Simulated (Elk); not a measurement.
Run report: Pt, density-of-states calculation

The run: density-of-states calculation of Pt (4 atoms in the cell). Method and program: DFT, PBEsol, all-electron APW+lo, core hole, Dirac cores, scalar-relativistic bands, no spin polarisation (Elk 11.2.3 (patched build)).

The structure was built on a prototype by a generator; it need not be a known phase. It belongs to a series of runs on one base structure; here: hole of 1 electron in 2p3/2 of atom 1 (Pt).

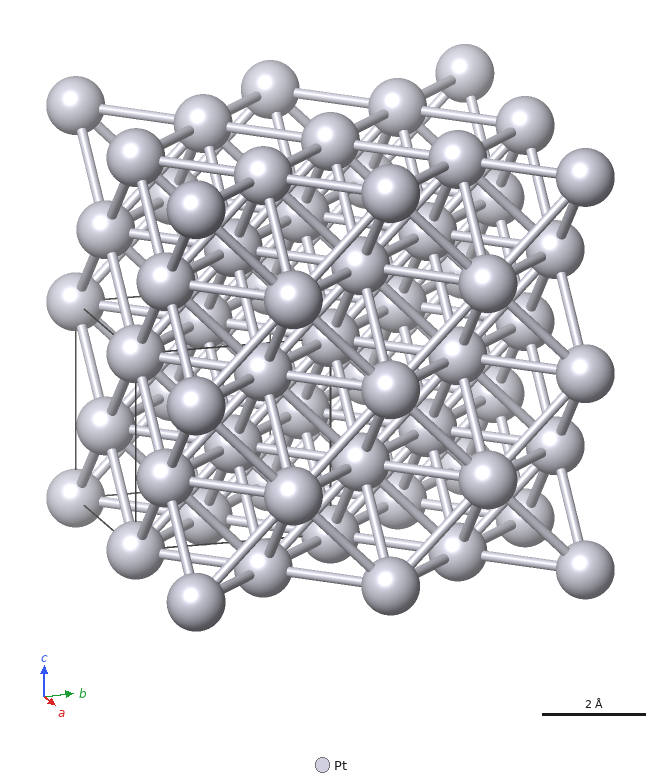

*The structure as given in the input (ball-and-stick view of the cell of the calculation, repeated 2 × 2 × 2, seen slightly off an axis).*

Near neighbours in the crystal (not all of them lie inside the picture): Pt has 12 Pt at 2.81 Å.

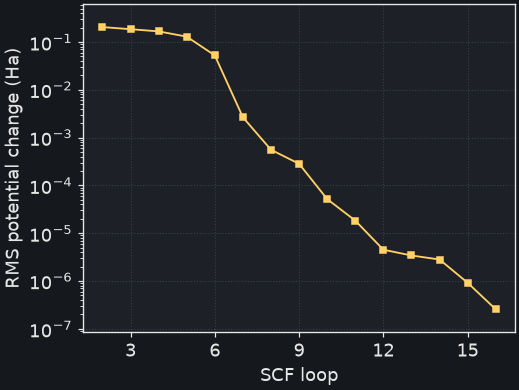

*Convergence of the self-consistent field: RMS potential change against the SCF loop.*

The residual falls at every step.

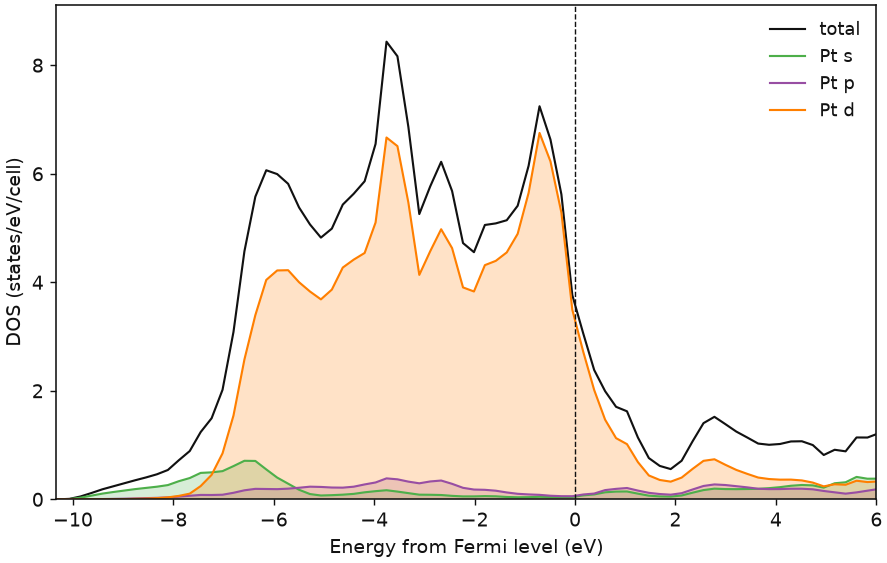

*Density of states (resolved by atom and angular momentum inside the muffin-tin spheres), with energies from the Fermi level.*

These pictures come from the run below.

### Input file (elk.in)
```
tasks
  0
  10

xctype
  22

rgkmax
  7.0

gmaxvr
  12.0

lmaxapw
  8

lmaxo
  6

lmaxi
  3

nrmtscf
  1.5

nempty
  10

epspot
  1e-06

epsengy
  1e-05

maxscl
  120

lradstp
  4

swidth
  0.003

sppath
  './'

avec
  7.50513820397 0.00000000000 0.00000000000
  0.00000000000 7.50513820397 0.00000000000
  0.00000000000 0.00000000000 7.50513820397

atoms
  2
  'Pt_h1.in'
  1
  0.000000000000 0.000000000000 0.000000000000   0.000 0.000 0.000
  'Pt.in'
  3
  0.500000000000 0.500000000000 0.000000000000   0.000 0.000 0.000
  0.500000000000 0.000000000000 0.500000000000   0.000 0.000 0.000
  0.000000000000 0.500000000000 0.500000000000   0.000 0.000 0.000

ngridk
  7 7 7

wplot
  150 100 1
  -0.45 0.75
```

Run as:
```bash
OMP_NUM_THREADS=1 elk
```

### Standard output
```
┌─────────────────────────────────┐
│ Elk code version 11.2.3 started │
└─────────────────────────────────┘

Info(readinput): the functional depends on the density's gradient
 twice the muffin-tin radial points are taken where nrmtscf is not given

┌──────────────────┐
│ Current task : 0 │
└──────────────────┘

Warning(gndstate): core states of species 1 leak from the muffin-tin :   0.5079720168E-03

Warning(gndstate): core states of species 2 leak from the muffin-tin :   0.6763000794E-03

┌───────────────────┐
│ Current task : 10 │
└───────────────────┘

Info(writedos):
 Total density of states written to TDOS.OUT

 Partial density of states written to PDOS_Sss_Aaaaa.OUT
 for all species and atoms

 Spin-quantisation axis :    0.000000000       0.000000000       1.000000000

 Eigenvalues of a random matrix symmetrised with the site
 symmetries in the Yₗₘ basis written to ELMIREP.OUT for all
 species and atoms. Degenerate eigenvalues correspond to
 irreducible representations of each site symmetry group

 Interstitial density of states written to IDOS.OUT

 Fermi energy is at zero in plots

 DOS units are states/Hartree/unit cell

┌──────────────────┐
│ Elk code stopped │
└──────────────────┘
```

### INFO.OUT (set-up, first and last loops)
```
┌─────────────────────────┐
│ Elk code version 11.2.3 │
└─────────────────────────┘

All units are atomic (Hartree, Bohr, etc.)

┌─────────────────────────────────────────────────┐
│ Ground-state run starting from atomic densities │
└─────────────────────────────────────────────────┘

Lattice vectors :
   7.505138204       0.000000000       0.000000000
   0.000000000       7.505138204       0.000000000
   0.000000000       0.000000000       7.505138204

Reciprocal lattice vectors :
  0.8371844910       0.000000000       0.000000000
   0.000000000      0.8371844910       0.000000000
   0.000000000       0.000000000      0.8371844910

Unit cell volume      :    422.7426661
Brillouin zone volume :   0.5867640845

Muffin-tin inner radius fraction :   0.1000000000E-01

Nuclei treated as point charges

Species : 1 (Pt_h1)
 parameters loaded from : Pt_h1.in
 name : platinum
 nuclear charge    :   -78.00000000
 electronic charge :    78.00000000
 atomic mass :    355605.4401
 muffin-tin radius :    2.520000000
 number of radial points in muffin-tin :   1049
 inner part over the whole radius :   0.9718993493E-02
 number on inner part of muffin-tin    :    757
 approximate nuclear radius :   0.1029052813E-03
 number of mesh points to nuclear radius :    412
 atomic positions (lattice), magnetic fields (Cartesian) :
  1 :   0.00000000  0.00000000  0.00000000    0.00000000  0.00000000  0.00000000

Species : 2 (Pt)
 parameters loaded from : Pt.in
 name : platinum
 nuclear charge    :   -78.00000000
 electronic charge :    78.00000000
 atomic mass :    355605.4401
 muffin-tin radius :    2.520000000
 number of radial points in muffin-tin :   1049
 inner part over the whole radius :   0.9718993493E-02
 number on inner part of muffin-tin    :    757
 approximate nuclear radius :   0.1029052813E-03
 number of mesh points to nuclear radius :    412
 atomic positions (lattice), magnetic fields (Cartesian) :
  1 :   0.50000000  0.50000000  0.00000000    0.00000000  0.00000000  0.00000000
  2 :   0.50000000  0.00000000  0.50000000    0.00000000  0.00000000  0.00000000
  3 :   0.00000000  0.50000000  0.50000000    0.00000000  0.00000000  0.00000000

Total number of atoms per unit cell :    4
Total muffin-tin volume :    268.1329726
 ratio of muffin-tin to unit cell volume :   0.6342699570

Spin treatment :
 spin-unpolarised

Number of Bravais lattice symmetries :   48
Number of crystal symmetries         :   48
Crystal has inversion symmetry
Real symmetric eigensolver will be used

k-point grid :      7     7     7
k-point offset :    0.000000000       0.000000000       0.000000000
k-point set is reduced with full crystal symmetry group
Total number of k-points :       20

Muffin-tin radius times maximum |G+k| :    7.000000000
 using average radius
Maximum |G+k| for APW functions       :    2.777777778
Maximum (1/2)|G+k|²                   :    3.858024691
Maximum |G| for potential and density :    12.00000000
Constant for pseudocharge density :    8
 order of it for each species :   15  15
 order of it for pair densities of each species (exact exchange by exxq0 0: 15) :   10  10
Radial integration step length :    4

G-vector grid sizes :     30    30    30
Number of G-vectors :    12293

Maximum angular momentum used for
 APW functions            :    8
 outer part of muffin-tin :    6
 inner part of muffin-tin :    3

Total nuclear charge    :   -312.0000000
Total core charge       :    191.0000000
Total valence charge    :    121.0000000
Total excess charge     :    0.000000000
Total electronic charge :    312.0000000

Effective Wigner radius, rₛ :   0.6864532406

Number of empty states         :     40
Total number of valence states :    101
Total number of core states    :    192

Third-order local-orbitals added for an l without core states : T
Total number of local-orbitals :    152

Exchange-correlation functional :     22     0     0
 PBEsol, Phys. Rev. Lett. 100, 136406 (2008)
 gradient requirement :    1
 generalised gradient approximation (GGA)

Smearing type :    3
 Fermi-Dirac
Smearing width :   0.3000000000E-02
Effective electronic temperature (K) :    947.3250744

Mixing type :    3
 Broyden mixing, J. Phys. A: Math. Gen. 17, L317 (1984)

Kohn-Sham potential initialised from atomic data

┌──────────────────────────────┐
│ Self-consistent loop started │
└──────────────────────────────┘

┌─────────────────┐
│ Loop number : 1 │
└─────────────────┘

Energies :
 Fermi                       :     0.22838826081528
 sum of occupied eigenvalues :     -45081.257776797
 electron kinetic            :      83949.187568346
 core electron kinetic       :      80615.117014990
 Coulomb                     :     -155893.94363108
 Coulomb potential           :     -127209.68929779
 nuclear-nuclear             :     -7433.3876579994
 electron-nuclear            :     -169904.48440582
 Hartree                     :      21443.928432738
 Madelung                    :     -92289.098982181
 xc potential                :     -1820.7560473516
 exchange                    :     -1376.5804844284
 correlation                 :     -21.501036841497
 electron entropic           :    -0.34879034961932E-02
 total energy                :     -73342.841071904

Charges :
 core                        :    191.0000000
 valence                     :    121.0000000
 interstitial                :    6.455950982
 muffin-tins (core leakage)
  species : 1 (Pt_h1)
   atom 1                    :    76.27968804     (  0.5634343072E-03)
  species : 2 (Pt)
   atom 1                    :    76.42145366     (  0.7446449307E-03)
   atom 2                    :    76.42145366     (  0.7446449307E-03)
   atom 3                    :    76.42145366     (  0.7446449307E-03)
 total in muffin-tins        :    305.5440490
 total calculated charge     :    311.9958479
 total charge                :    312.0000000
 error                       :   0.4152089091E-02

┌─────────────────┐
│ Loop number : 2 │
└─────────────────┘

Energies :
 Fermi                       :     0.22928835950493
 sum of occupied eigenvalues :     -45081.429967016
 electron kinetic            :      83949.224918883
 core electron kinetic       :      80614.980202090
 Coulomb                     :     -155894.73898372
 Coulomb potential           :     -127209.12551873
 nuclear-nuclear             :     -7433.3876579994
 electron-nuclear            :     -169906.67600164
 Hartree                     :      21445.324675915
 Madelung                    :     -92290.176224356
 xc potential                :     -1821.5293671663
 exchange                    :     -1376.6179407841
 correlation                 :     -21.501227330302
 electron entropic           :    -0.34522275705467E-02
 total energy                :     -73343.636685181

Charges :
 core                        :    191.0000000
 valence                     :    121.0000000
 interstitial                :    6.442504850
 muffin-tins (core leakage)
  species : 1 (Pt_h1)
   atom 1                    :    76.29151522     (  0.5619061109E-03)
  species : 2 (Pt)
   atom 1                    :    76.42199331     (  0.7431721409E-03)
   atom 2                    :    76.42199331     (  0.7431721409E-03)
   atom 3                    :    76.42199331     (  0.7431721409E-03)
 total in muffin-tins        :    305.5574951
 total calculated charge     :    311.9958519
 total charge                :    312.0000000
 error                       :   0.4148096258E-02

RMS change in Kohn-Sham potential (target) :   0.2057613441     (  0.1000000000E-05)
Absolute change in total energy (target)   :   0.7956132767     (  0.1000000000E-04)

[... loops left out ...]

┌──────────────────┐
│ Loop number : 16 │
└──────────────────┘

Energies :
 Fermi                       :     0.38026560162404
 sum of occupied eigenvalues :     -45047.941532277
 electron kinetic            :      83978.931312387
 core electron kinetic       :      80619.179573288
 Coulomb                     :     -155921.10056881
 Coulomb potential           :     -127183.36653727
 nuclear-nuclear             :     -7433.3876579994
 electron-nuclear            :     -169987.28156524
 Hartree                     :      21499.568654424
 Madelung                    :     -92329.417300178
 xc potential                :     -1843.5063073949
 exchange                    :     -1378.0454924184
 correlation                 :     -21.507699285209
 electron entropic           :    -0.26930873418412E-02
 total energy                :     -73341.725141216

Charges :
 core                        :    191.0000000
 valence                     :    121.0000000
 interstitial                :    5.817648059
 muffin-tins (core leakage)
  species : 1 (Pt_h1)
   atom 1                    :    76.58115718     (  0.5079720649E-03)
  species : 2 (Pt)
   atom 1                    :    76.53373159     (  0.6763000019E-03)
   atom 2                    :    76.53373159     (  0.6763000019E-03)
   atom 3                    :    76.53373159     (  0.6763000019E-03)
 total in muffin-tins        :    306.1823519
 total calculated charge     :    311.9960732
 total charge                :    312.0000000
 error                       :   0.3926802196E-02

RMS change in Kohn-Sham potential (target) :   0.2568197525E-06 (  0.1000000000E-05)
Absolute change in total energy (target)   :   0.9889132343E-05 (  0.1000000000E-04)

Convergence targets achieved

┌──────────────────┐
│ Loop number : 17 │
└──────────────────┘

Energies :
 Fermi                       :     0.38026531370622
 sum of occupied eigenvalues :     -45047.941608479
 electron kinetic            :      83978.931278292
 core electron kinetic       :      80619.179559443
 Coulomb                     :     -155921.10059877
 Coulomb potential           :     -127183.36655939
 nuclear-nuclear             :     -7433.3876579994
 electron-nuclear            :     -169987.28159664
 Hartree                     :      21499.568655874
 Madelung                    :     -92329.417319073
 xc potential                :     -1843.5063273823
 exchange                    :     -1378.0454925607
 correlation                 :     -21.507699302555
 electron entropic           :    -0.26930935739119E-02
 total energy                :     -73341.725205433

Charges :
 core                        :    191.0000000
 valence                     :    121.0000000
 interstitial                :    5.817648632
 muffin-tins (core leakage)
  species : 1 (Pt_h1)
   atom 1                    :    76.58115691     (  0.5079720168E-03)
  species : 2 (Pt)
   atom 1                    :    76.53373149     (  0.6763000794E-03)
   atom 2                    :    76.53373149     (  0.6763000794E-03)
   atom 3                    :    76.53373149     (  0.6763000794E-03)
 total in muffin-tins        :    306.1823514
 total calculated charge     :    311.9960732
 total charge                :    312.0000000
 error                       :   0.3926802334E-02

┌──────────────────────────────┐
│ Self-consistent loop stopped │
└──────────────────────────────┘

Warning : core states of species 1 leak from the muffin-tin :   0.5079720168E-03

Warning : core states of species 2 leak from the muffin-tin :   0.6763000794E-03

Wrote STATE.OUT
```

### Results in brief

- outcome: converged
- space group (tolerance 0.01 Å): Fm-3m (225)
- total energy: −73341.725205 hartree
- Fermi energy: 0.380265 hartree
- hardware: 1 thread of Arm Neoverse V2, 24 GiB of memory available, shared host
- wall time: 49 s
- peak memory: 0.08 GiB

### Notes

Warnings of the run: core states of species 1 leak from the muffin-tin; core states of species 2 leak from the muffin-tin. Spin–orbit coupling is left out, which matters for Pt.
